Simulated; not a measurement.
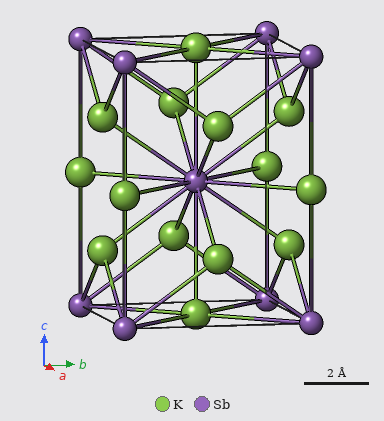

The figure gives a ball-and-stick picture of the atoms, viewed slightly off an axis. The edges of the conventional unit cell are marked.

K3Sb, space group Immm (No. 71), a = 5.913 Å, b = 6.036 Å, c = 8.449 Å, α = 90.00°, β = 90.00°, γ = 90.00°. Source of the structure: a structure type filled with these elements by a generator (whether the compound takes this form wasn't checked). The cell was then strained or its atoms displaced on purpose. A calculation with the program used it as input.

This one geometry was computed with an electronic-structure code (DFT, plane waves, PAW) at three levels of theory: HSE06, PBE and r2SCAN. It was relaxed with r2SCAN and then strained.

How does the band gap change with the level of theory?

PBE: a gap of 0.79 eV, direct; r2SCAN: a gap of 1.32 eV, direct; HSE06: a gap of 1.34 eV, direct.

Collect the results in a table.

| level | cutoff (eV) | k-mesh of the run's cell | gap (eV) | pressure (GPa) |
| --- | --- | --- | --- | --- |
| HSE06 | 420 | 4×4×4 | 1.34 | 0.2 |
| PBE | 420 | 6×6×6 | 0.79 | 0.5 |
| r2SCAN | 500 | 6×6×6 | 1.32 | 0.0 |

Gaps are taken on the k-mesh, the band path or extra points of each run.

Wall time of the runs with 4 atoms in the input: PBE single point, 5.3 s; r2SCAN single point, 12 s; HSE06 single point, 1.7 min. They ran on 4 threads (processor not recorded). Launch command: `dft run input.yaml --threads 4 --pin off --max-ram 3686MiB --backend cpu --events-out ev --progress --plain --runs-dir out`. Each time covers all that its run computed. The program was a development build.
